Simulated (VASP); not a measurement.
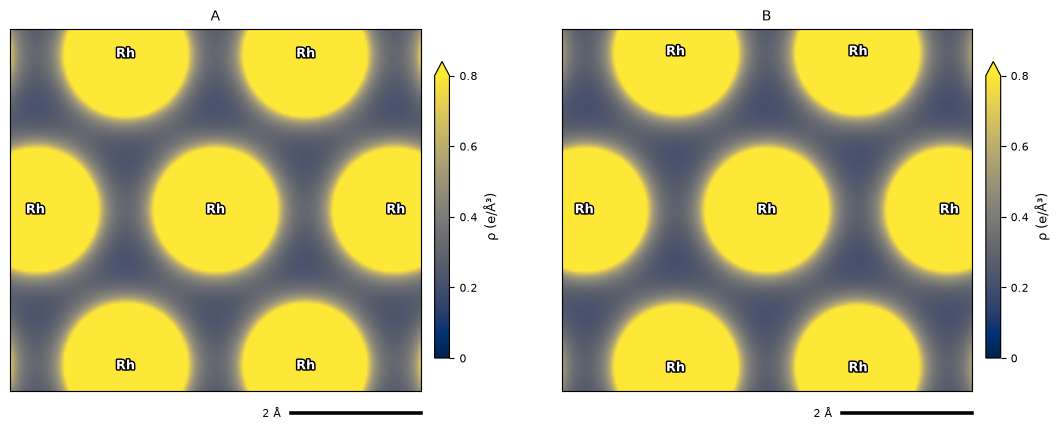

Rh. The valence electron density of two cells that differ in size, on the (001) plane of each (indices in the axes of the calculation cell), at one length scale and on one colour scale: B has 15.5 Å³ an atom and A 14.9.

All numbers below come from Kohn-Sham DFT of a periodic cell, BLYP, VASP PAW PBE potentials, recommended in VASP 6.6.1.

In a PAW calculation such maps are meaningful between the atoms, not at the nuclei.

### What changes from the larger cell to the smaller?

From the larger cell to the smaller, one Rh–Rh contact goes from 2.81 to 2.78 Å, and the density at its midpoint from 0.29 to 0.31 e/Å³; the pressure goes from −7 to 0.5 GPa.

Of two timed runs behind this (BLYP single point; inputs of 2 atoms), the shorter took 50 s of wall time and the longer 2.7 min, on one MPI rank of AMD EPYC 9R45 (Zen 5). The hosts were shared with other jobs.
